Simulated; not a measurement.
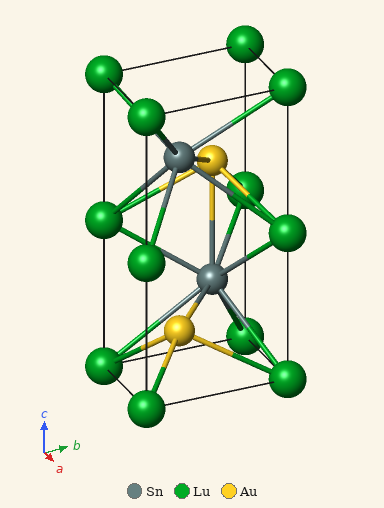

Structure drawing (ball-and-stick), viewed slightly off an axis. The parallelepiped is the simulation cell.

```
CELL_PARAMETERS angstrom
4.66357 0.00000 0.00000
-2.33179 4.03877 0.00000
0.00000 0.00000 7.27658
ATOMIC_POSITIONS crystal
Sn 0.33330 0.66670 0.27900
Sn 0.66660 0.33330 0.77900
Lu 0.00000 0.00000 0.00000
Lu 0.00000 0.00000 0.50000
Au 0.33330 0.66670 0.68500
Au 0.66660 0.33330 0.18500
```

Results below were computed with an electronic-structure code, DFT, PAW plane waves, PBE; the settings were a kinetic-energy cutoff of 420 eV, an 8×8×5 k-point grid, Fermi-Dirac smearing of 0.06 eV, no spin polarisation.

**What charge does Bader's analysis assign to each element?**

Lu +1.56 e; Sn -0.22 e; Au -1.34 e.

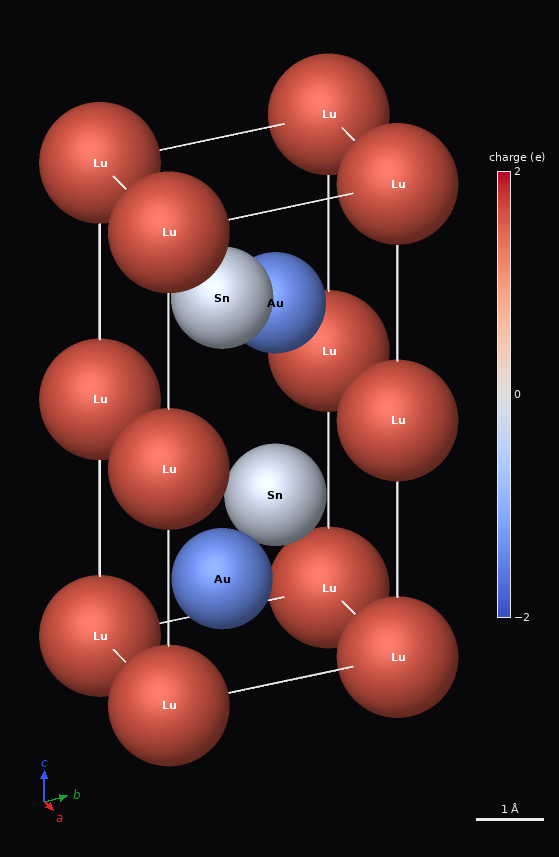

The atoms coloured by those charges.

The model is a generated cell, made by putting these elements into a known structure type (the compound may or may not exist in this form); its atoms and cell weren't optimised. A calculation with the program used it as input.

Run time: the run behind this (6 atoms in its input) took 2.3 min of wall time on one thread (processor not recorded). The program was a development build.
